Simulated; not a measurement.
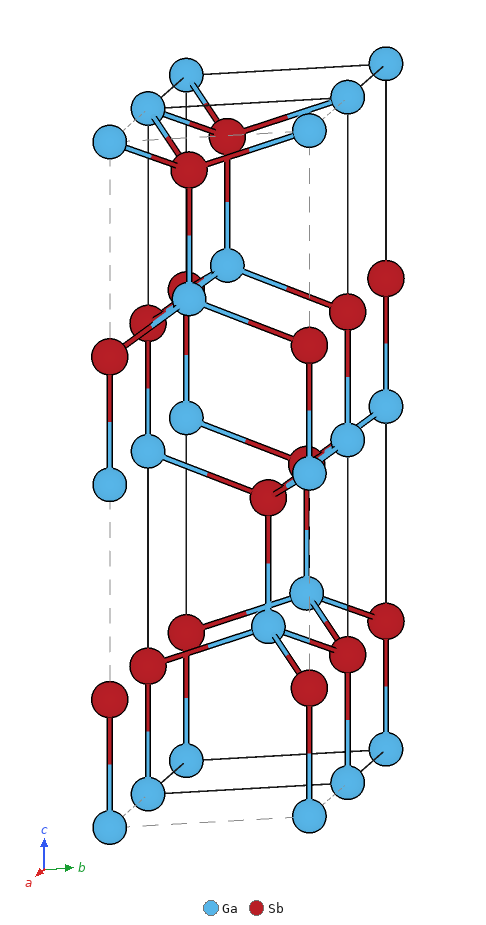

An orthographic ball-and-stick view of the structure, slightly off an axis. The solid frame is a single conventional unit cell within a 2×1×1 block.

GaSb, space group P6_3mc (No. 186), a = 4.31 Å, b = 4.31 Å, c = 14.13 Å, α = 90.00°, β = 90.00°, γ = 120.00°.

Computational set-up: DFT, r2SCAN+rVV10, plane waves, PAW, a cutoff energy of 500 eV, k-grid 12×12×2, Fermi-Dirac smearing of 0.03 eV, no spin polarisation.

Is it conducting or gapped at this level?

A semiconductor at this level, with a gap of 0.52 eV, direct.

State the hydrostatic pressure.

The computed pressure is 0.0 GPa, close to zero.

The model was built from a structure type filled with these elements by a generator (whether the compound takes this form wasn't checked). Earlier steps of the study may have refined or changed the cell and positions. It went into a calculation with the program.

Run time: the r2SCAN+rVV10 single point behind this (8 atoms in its input) took 12 s (wall time) on 4 threads of AMD EPYC 9R45 (Zen 5), with a peak memory of 1.5 GiB. The host was shared, and the program was a development build.
